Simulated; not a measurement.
# Molecular dynamics, with input and output: LaOF (part 2 of 2)

Continued. System: LaOF (P1, 6 atoms in the cell). Method: DFT with PBE, PAW plane waves, no spin polarisation; cutoff 420 eV, 4×4×3 k-mesh, cold smearing of 0.15 eV. The structure is a deliberately distorted cell.

Geometry of the input (Å; fractional positions):
```
4.0572  -0.0965  -0.0817
-0.0965  4.0399  -0.0257
-0.1165  -0.0367  5.7653
La 0.4414  0.0363  0.7550
La 0.0013  0.6057  0.2487
F  0.9887  0.9792  0.5215
F  0.5089  0.5395  0.5161
O  0.9815  0.9931  0.9928
O  0.5751  0.4608  0.9923
```

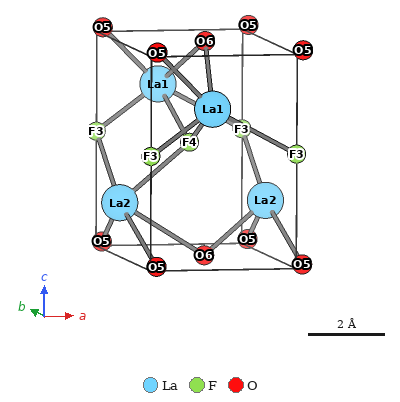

Fig. 1: The geometry at step 10 of the log (ball-and-stick view of the cell of the calculation, seen slightly off an axis; atoms are numbered from 1 in the order of the input).

**File md.tsv, continued**
```
8	12.000000	-1.5261828400e4	1.3308097426e0	nan	1715.9340	7	nan	nan	nan	nan	nan	nan	nan	nan	nan	nan	nan	nan	nan	nan	nan	nan	nan	0.0000000000e0
9	13.500000	-1.5261831828e4	1.3021430279e0	nan	1678.9714	7	nan	nan	nan	nan	nan	nan	nan	nan	nan	nan	nan	nan	nan	nan	nan	nan	nan	0.0000000000e0
10	15.000000	-1.5261856910e4	1.4003593504e0	nan	1805.6106	9	nan	nan	nan	nan	nan	nan	nan	nan	nan	nan	nan	nan	nan	nan	nan	nan	nan	0.0000000000e0
11	16.500000	-1.5261899353e4	1.3802194385e0	nan	1779.6424	6	nan	nan	nan	nan	nan	nan	nan	nan	nan	nan	nan	nan	nan	nan	nan	nan	nan	0.0000000000e0
12	18.000000	-1.5261951313e4	1.6342869031e0	nan	2107.2347	7	nan	nan	nan	nan	nan	nan	nan	nan	nan	nan	nan	nan	nan	nan	nan	nan	nan	0.0000000000e0
13	19.500000	-1.5262014422e4	1.6953592831e0	nan	2185.9808	7	nan	nan	nan	nan	nan	nan	nan	nan	nan	nan	nan	nan	nan	nan	nan	nan	nan	0.0000000000e0
14	21.000000	-1.5262077452e4	1.6255228382e0	nan	2095.9344	7	nan	nan	nan	nan	nan	nan	nan	nan	nan	nan	nan	nan	nan	nan	nan	nan	nan	0.0000000000e0
15	22.500000	-1.5262146104e4	1.7482122779e0	nan	2254.1290	7	nan	nan	nan	nan	nan	nan	nan	nan	nan	nan	nan	nan	nan	nan	nan	nan	nan	0.0000000000e0
16	24.000000	-1.5262215024e4	1.8445782361e0	nan	2378.3824	7	nan	nan	nan	nan	nan	nan	nan	nan	nan	nan	nan	nan	nan	nan	nan	nan	nan	0.0000000000e0
17	25.500000	-1.5262281990e4	1.7663969954e0	nan	2277.5762	7	nan	nan	nan	nan	nan	nan	nan	nan	nan	nan	nan	nan	nan	nan	nan	nan	nan	0.0000000000e0
18	27.000000	-1.5262347348e4	1.8039831109e0	nan	2326.0394	6	nan	nan	nan	nan	nan	nan	nan	nan	nan	nan	nan	nan	nan	nan	nan	nan	nan	0.0000000000e0
19	28.500000	-1.5262402993e4	1.7567040569e0	nan	2265.0782	7	nan	nan	nan	nan	nan	nan	nan	nan	nan	nan	nan	nan	nan	nan	nan	nan	nan	0.0000000000e0
20	30.000000	-1.5262449904e4	1.9468175717e0	nan	2510.2089	9	nan	nan	nan	nan	nan	nan	nan	nan	nan	nan	nan	nan	nan	nan	nan	nan	nan	0.0000000000e0
```

**Trajectory as extended XYZ (Å, eV, eV/Å), 21 frames, from step=0 to step=20**
```
6
Lattice="4.0572 -0.0965 -0.0817 -0.0965 4.0399 -0.0257 -0.1165 -0.0367 5.7653" Properties=species:S:1:pos:R:3:forces:R:3 step=0 time_fs=0.0 energy=-15261.93613 temperature=1666.7
La    1.6995    0.0763    4.3158    2.3863  -0.0506   4.0854
La   -0.0821    2.4376    1.4182   -0.2035  -3.1723  -4.3480
F     3.8559    3.8411    2.9010   -1.4378   2.0738   0.0683
F     1.9527    2.1115    2.9203   -0.1145  -0.4464  -0.7543
O     3.7705    3.8807    5.6183    1.1995   0.2895   0.2527
O     2.1732    1.7695    5.6619   -1.8300   1.3060   0.6959
6
Lattice="4.0572 -0.0965 -0.0817 -0.0965 4.0399 -0.0257 -0.1165 -0.0367 5.7653" Properties=species:S:1:pos:R:3:forces:R:3 step=1 time_fs=1.5 energy=-15261.88751 temperature=1515.3
La    1.6947    0.0721    4.3089    2.5850  -0.0018   4.3839
La   -0.0775    2.4426    1.4200   -0.2754  -3.3075  -4.4301
F     3.8663    3.8398    2.9055   -1.6622   2.0640   0.0520
F     1.9272    2.0974    2.9353    0.0160  -0.3670  -0.8270
O     3.7914    3.8825    5.6331    1.0801   0.3435   0.1517
O     2.1681    1.7707    5.6667   -1.7433   1.2688   0.6695
6
Lattice="4.0572 -0.0965 -0.0817 -0.0965 4.0399 -0.0257 -0.1165 -0.0367 5.7653" Properties=species:S:1:pos:R:3:forces:R:3 step=2 time_fs=3.0 energy=-15261.84713 temperature=1409.2
La    1.6896    0.0672    4.3030    2.7956   0.0556   4.6729
La   -0.0724    2.4465    1.4213   -0.3419  -3.3822  -4.4615
F     3.8753    3.8421    2.9124   -1.8825   2.0108  -0.0292
F     1.9042    2.0853    2.9481    0.1276  -0.2998  -0.8778
O     3.8129    3.8870    5.6485    0.9676   0.3859   0.0692
O     2.1642    1.7739    5.6727   -1.6664   1.2297   0.6264
6
Lattice="4.0572 -0.0965 -0.0817 -0.0965 4.0399 -0.0257 -0.1165 -0.0367 5.7653" Properties=species:S:1:pos:R:3:forces:R:3 step=3 time_fs=4.5 energy=-15261.81839 temperature=1674.0
La    1.6845    0.0627    4.2981    3.0162   0.1128   4.9600
La   -0.0660    2.4494    1.4224   -0.4045  -3.4163  -4.4477
F     3.8837    3.8482    2.9206   -2.1029   1.9235  -0.1582
F     1.8825    2.0749    2.9618    0.2291  -0.2361  -0.9203
O     3.8372    3.8932    5.6656    0.8440   0.4355  -0.0093
O     2.1592    1.7807    5.6812   -1.5819   1.1805   0.5755
6
Lattice="4.0572 -0.0965 -0.0817 -0.0965 4.0399 -0.0257 -0.1165 -0.0367 5.7653" Properties=species:S:1:pos:R:3:forces:R:3 step=4 time_fs=6.0 energy=-15261.80356 temperature=1719.5
La    1.6797    0.0594    4.2932    3.2305   0.1568   5.2421
La   -0.0592    2.4513    1.4224   -0.4429  -3.4223  -4.3924
F     3.8897    3.8550    2.9297   -2.3039   1.8177  -0.3068
F     1.8623    2.0634    2.9777    0.3139  -0.1555  -0.9550
O     3.8646    3.8991    5.6813    0.7056   0.5151  -0.0881
O     2.1531    1.7943    5.6948   -1.5032   1.0884   0.5004
6
Lattice="4.0572 -0.0965 -0.0817 -0.0965 4.0399 -0.0257 -0.1165 -0.0367 5.7653" Properties=species:S:1:pos:R:3:forces:R:3 step=5 time_fs=7.5 energy=-15261.80859 temperature=1619.3
La    1.6756    0.0574    4.2891    3.4076   0.1627   5.4757
La   -0.0527    2.4522    1.4208   -0.4732  -3.3833  -4.3196
F     3.8932    3.8638    2.9376   -2.4691   1.6929  -0.4673
F     1.8406    2.0507    2.9935    0.3905  -0.0538  -0.9905
O     3.8914    3.9061    5.6934    0.5617   0.5889  -0.1364
O     2.1443    1.8127    5.7089   -1.4175   0.9926   0.4380
6
Lattice="4.0572 -0.0965 -0.0817 -0.0965 4.0399 -0.0257 -0.1165 -0.0367 5.7653" Properties=species:S:1:pos:R:3:forces:R:3 step=6 time_fs=9.0 energy=-15261.81966 temperature=1803.5
La    1.6720    0.0561    4.2851    3.5720   0.1262   5.6880
La   -0.0466    2.4525    1.4188   -0.5138  -3.2939  -4.2698
F     3.8965    3.8766    2.9443   -2.6313   1.5470  -0.6557
F     1.8167    2.0365    3.0080    0.4656   0.0750  -1.0356
O     3.9165    3.9164    5.7038    0.4134   0.6203  -0.1376
O     2.1319    1.8330    5.7199   -1.3059   0.9253   0.4106
6
Lattice="4.0572 -0.0965 -0.0817 -0.0965 4.0399 -0.0257 -0.1165 -0.0367 5.7653" Properties=species:S:1:pos:R:3:forces:R:3 step=7 time_fs=10.5 energy=-15261.82658 temperature=1699.6
La    1.6689    0.0546    4.2810    3.7391   0.0580   5.8984
La   -0.0409    2.4524    1.4162   -0.5503  -3.1785  -4.1868
F     3.8997    3.8931    2.9528   -2.8043   1.3746  -0.8774
F     1.7939    2.0205    3.0204    0.5327   0.2295  -1.0762
O     3.9409    3.9274    5.7162    0.2706   0.6467  -0.1388
O     2.1186    1.8530    5.7304   -1.1880   0.8698   0.3808
6
Lattice="4.0572 -0.0965 -0.0817 -0.0965 4.0399 -0.0257 -0.1165 -0.0367 5.7653" Properties=species:S:1:pos:R:3:forces:R:3 step=8 time_fs=12.0 energy=-15261.82840 temperature=1715.9
La    1.6663    0.0521    4.2776    3.9048  -0.0176   6.0698
La   -0.0354    2.4518    1.4132   -0.5780  -3.0767  -4.0469
F     3.9034    3.9123    2.9612   -2.9733   1.2019  -1.0968
F     1.7732    2.0059    3.0304    0.5936   0.3756  -1.1050
O     3.9675    3.9356    5.7309    0.1290   0.7076  -0.1616
O     2.1073    1.8731    5.7389   -1.0762   0.8093   0.3403
6
Lattice="4.0572 -0.0965 -0.0817 -0.0965 4.0399 -0.0257 -0.1165 -0.0367 5.7653" Properties=species:S:1:pos:R:3:forces:R:3 step=9 time_fs=13.5 energy=-15261.83183 temperature=1679.0
La    1.6642    0.0499    4.2749    4.0352  -0.0965   6.1862
La   -0.0302    2.4516    1.4099   -0.5985  -2.9880  -3.9022
F     3.9056    3.9329    2.9675   -3.1045   1.0486  -1.2716
F     1.7529    1.9934    3.0380    0.6523   0.5119  -1.1126
O     3.9965    3.9433    5.7453   -0.0251   0.7764  -0.1877
O     2.0960    1.8945    5.7479   -0.9595   0.7476   0.2879
6
Lattice="4.0572 -0.0965 -0.0817 -0.0965 4.0399 -0.0257 -0.1165 -0.0367 5.7653" Properties=species:S:1:pos:R:3:forces:R:3 step=10 time_fs=15.0 energy=-15261.85691 temperature=1805.6
La    1.6625    0.0484    4.2733    4.0836  -0.1777   6.2046
La   -0.0258    2.4518    1.4056   -0.6131  -2.8713  -3.7853
F     3.9033    3.9538    2.9714   -3.1506   0.9073  -1.3839
F     1.7296    1.9822    3.0433    0.7111   0.6412  -1.0962
O     4.0258    3.9559    5.7563   -0.1993   0.7899  -0.1737
O     2.0831    1.9157    5.7580   -0.8317   0.7107   0.2346
6
Lattice="4.0572 -0.0965 -0.0817 -0.0965 4.0399 -0.0257 -0.1165 -0.0367 5.7653" Properties=species:S:1:pos:R:3:forces:R:3 step=11 time_fs=16.5 energy=-15261.89935 temperature=1779.6
La    1.6607    0.0473    4.2721    4.0709  -0.2557   6.1319
La   -0.0228    2.4516    1.4002   -0.6188  -2.7042  -3.6943
F     3.8964    3.9756    2.9738   -3.1232   0.7664  -1.4620
F     1.7039    1.9722    3.0460    0.7705   0.7607  -1.0567
O     4.0544    3.9718    5.7612   -0.3889   0.7504  -0.1007
O     2.0712    1.9376    5.7690   -0.7105   0.6823   0.1818
6
Lattice="4.0572 -0.0965 -0.0817 -0.0965 4.0399 -0.0257 -0.1165 -0.0367 5.7653" Properties=species:S:1:pos:R:3:forces:R:3 step=12 time_fs=18.0 energy=-15261.95131 temperature=2107.2
La    1.6596    0.0463    4.2714    4.0000  -0.3285   6.0111
La   -0.0200    2.4512    1.3943   -0.6233  -2.5153  -3.6315
F     3.8879    3.9985    2.9730   -3.0442   0.6315  -1.4948
F     1.6757    1.9625    3.0460    0.8429   0.8762  -0.9742
O     4.0795    3.9901    5.7622   -0.5764   0.6804  -0.0195
O     2.0579    1.9604    5.7838   -0.5990   0.6556   0.1090
6
Lattice="4.0572 -0.0965 -0.0817 -0.0965 4.0399 -0.0257 -0.1165 -0.0367 5.7653" Properties=species:S:1:pos:R:3:forces:R:3 step=13 time_fs=19.5 energy=-15262.01442 temperature=2186.0
La    1.6595    0.0457    4.2726    3.8610  -0.3889   5.8533
La   -0.0159    2.4505    1.3881   -0.6303  -2.3264  -3.5914
F     3.8800    4.0206    2.9675   -2.9180   0.5081  -1.4586
F     1.6446    1.9535    3.0459    0.9301   0.9852  -0.8575
O     4.0993    4.0123    5.7625   -0.7430   0.5906   0.0344
O     2.0432    1.9854    5.8019   -0.4998   0.6315   0.0198
6
Lattice="4.0572 -0.0965 -0.0817 -0.0965 4.0399 -0.0257 -0.1165 -0.0367 5.7653" Properties=species:S:1:pos:R:3:forces:R:3 step=14 time_fs=21.0 energy=-15262.07745 temperature=2095.9
La    1.6606    0.0450    4.2758    3.6753  -0.4518   5.6654
La   -0.0111    2.4500    1.3821   -0.6336  -2.1677  -3.5180
F     3.8716    4.0415    2.9607   -2.7606   0.3863  -1.3749
F     1.6141    1.9441    3.0493    1.0117   1.1038  -0.7469
O     4.1159    4.0332    5.7645   -0.8910   0.5244   0.0465
O     2.0273    2.0103    5.8218   -0.4018   0.6052  -0.0721
6
Lattice="4.0572 -0.0965 -0.0817 -0.0965 4.0399 -0.0257 -0.1165 -0.0367 5.7653" Properties=species:S:1:pos:R:3:forces:R:3 step=15 time_fs=22.5 energy=-15262.14610 temperature=2254.1
La    1.6625    0.0440    4.2805    3.4143  -0.5169   5.4215
La   -0.0062    2.4497    1.3763   -0.6428  -2.0431  -3.3928
F     3.8580    4.0618    2.9532   -2.5349   0.2587  -1.2309
F     1.5850    1.9332    3.0536    1.0834   1.2308  -0.6338
O     4.1312    4.0503    5.7687   -1.0304   0.4934   0.0135
O     2.0092    2.0335    5.8432   -0.2895   0.5770  -0.1775
6
Lattice="4.0572 -0.0965 -0.0817 -0.0965 4.0399 -0.0257 -0.1165 -0.0367 5.7653" Properties=species:S:1:pos:R:3:forces:R:3 step=16 time_fs=24.0 energy=-15262.21502 temperature=2378.4
La    1.6644    0.0434    4.2851    3.0837  -0.5814   5.1698
La   -0.0004    2.4490    1.3704   -0.6559  -1.9362  -3.2308
F     3.8383    4.0814    2.9428   -2.2505   0.1355  -1.0265
F     1.5589    1.9221    3.0593    1.1396   1.3604  -0.5189
O     4.1444    4.0671    5.7759   -1.1358   0.4802  -0.0790
O     1.9916    2.0573    5.8679   -0.1812   0.5415  -0.3146
6
Lattice="4.0572 -0.0965 -0.0817 -0.0965 4.0399 -0.0257 -0.1165 -0.0367 5.7653" Properties=species:S:1:pos:R:3:forces:R:3 step=17 time_fs=25.5 energy=-15262.28199 temperature=2277.6
La    1.6657    0.0433    4.2908    2.7478  -0.6403   4.9078
La    0.0057    2.4482    1.3639   -0.6650  -1.8565  -2.9992
F     3.8160    4.0989    2.9299   -1.9546   0.0265  -0.7962
F     1.5387    1.9112    3.0655    1.1702   1.4821  -0.4103
O     4.1546    4.0827    5.7846   -1.2100   0.4927  -0.2191
O     1.9760    2.0816    5.8957   -0.0884   0.4955  -0.4830
6
Lattice="4.0572 -0.0965 -0.0817 -0.0965 4.0399 -0.0257 -0.1165 -0.0367 5.7653" Properties=species:S:1:pos:R:3:forces:R:3 step=18 time_fs=27.0 energy=-15262.34735 temperature=2326.0
La    1.6670    0.0432    4.2984    2.4323  -0.6797   4.6108
La    0.0110    2.4477    1.3564   -0.6671  -1.8037  -2.6708
F     3.7918    4.1167    2.9162   -1.6614  -0.0781  -0.5663
F     1.5236    1.9019    3.0713    1.1794   1.5777  -0.3028
O     4.1627    4.0946    5.7945   -1.2571   0.5528  -0.3914
O     1.9646    2.1062    5.9246   -0.0262   0.4309  -0.6796
6
Lattice="4.0572 -0.0965 -0.0817 -0.0965 4.0399 -0.0257 -0.1165 -0.0367 5.7653" Properties=species:S:1:pos:R:3:forces:R:3 step=19 time_fs=28.5 energy=-15262.40299 temperature=2265.1
La    1.6686    0.0430    4.3065    2.1300  -0.7045   4.3311
La    0.0157    2.4477    1.3487   -0.6670  -1.7637  -2.2949
F     3.7649    4.1348    2.9025   -1.3787  -0.1753  -0.3436
F     1.5129    1.8935    3.0771    1.1665   1.6559  -0.2099
O     4.1679    4.1064    5.8063   -1.2664   0.6255  -0.5923
O     1.9565    2.1313    5.9525    0.0157   0.3621  -0.8904
6
Lattice="4.0572 -0.0965 -0.0817 -0.0965 4.0399 -0.0257 -0.1165 -0.0367 5.7653" Properties=species:S:1:pos:R:3:forces:R:3 step=20 time_fs=30.0 energy=-15262.44990 temperature=2510.2
La    1.6706    0.0427    4.3158    1.8629  -0.7119   4.0412
La    0.0202    2.4482    1.3405   -0.6803  -1.7245  -1.9003
F     3.7362    4.1528    2.8876   -1.1155  -0.2652  -0.1384
F     1.5040    1.8860    3.0823    1.1397   1.7144  -0.1244
O     4.1711    4.1189    5.8171   -1.2743   0.6909  -0.7823
O     1.9486    2.1569    5.9782    0.0674   0.2963  -1.0958
```

**Results in brief**

```json
{"quantity": "outcome", "value": "finished"}
{"quantity": "mean temperature over the second half", "value": "2181 K"}
{"quantity": "trajectory", "value": "20 steps, 30 fs"}
{"quantity": "ensemble", "value": "nvt_langevin"}
{"quantity": "temperature in the input", "value": "2000.0 K"}
{"quantity": "time step", "value": "1.5 fs"}
{"quantity": "space group of the start (tolerance 0.01 Å)", "value": "P1 (1)"}
{"quantity": "electrons treated", "value": "48"}
{"quantity": "potential energy (free energy of the electrons) (last step)", "value": "−15262.4499 eV"}
{"quantity": "Fermi energy (last step)", "value": "11.225 eV"}
{"quantity": "largest force (length of the vector) (last step)", "value": "4.507 eV/Å"}
{"quantity": "wall time", "value": "64 s (CPU time 2.1 min)"}
{"quantity": "peak memory", "value": "0.39 GiB"}
```

**Remarks**

So short a trajectory is not equilibrated. The logged temperature at the start can lie below the typed one, since it is counted over all degrees of freedom.

Hardware: 2 threads of Arm Neoverse V2. The host was shared with other jobs. The program was a development build.
